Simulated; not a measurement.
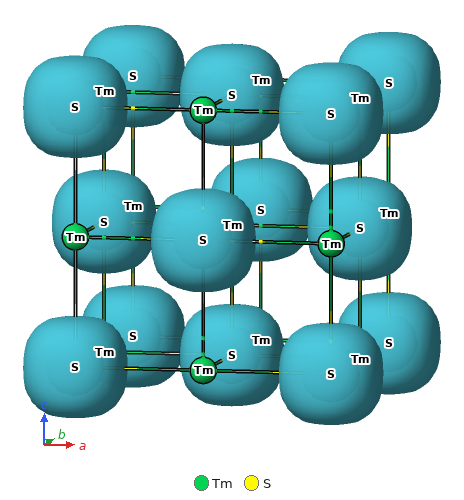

*TmS. Isosurface of the ELF at 0.75 (cyan), seen slightly off an axis. Core shells and regions of very low density are left out. Sticks mark near contacts.*

Space group Fm-3m; a structure generated by program, which may or may not match a known phase; computed without spin polarisation; no Hubbard U on the f states and no spin–orbit coupling.

Theory: DFT PBE, scalar-relativistic, plane waves, PAW; 4f electrons in the core of a trivalent norm-conserving potential.

Core electrons are replaced by pseudopotentials, and the valence fields are smoothed inside the atomic spheres.

Question: Where are the electrons localised?

Answer: The surface consists of four regions wrapped around S (the valence shell of each), counted in one cell of 8 atoms. Any copies at cell faces, edges or corners count once. Profiles from the grid: Tm–S (2.71 Å): the ELF peaks at about 0.85 in the valence shell of S, 0.8 Å from its nucleus, and is about 0.20 at the midpoint: no shared electron pair shows on this line.

Run time: the PBE cell relaxation behind this (2 atoms in its input) needed 55 s of wall time on one thread of Arm Neoverse V1, with a peak memory of 0.48 GiB. The command was `dft run input.yaml --threads 1 --pin off --max-ram 2560MiB --backend cpu --events-out ev --progress --plain --runs-dir out`. The host was shared, and the program was a development build.
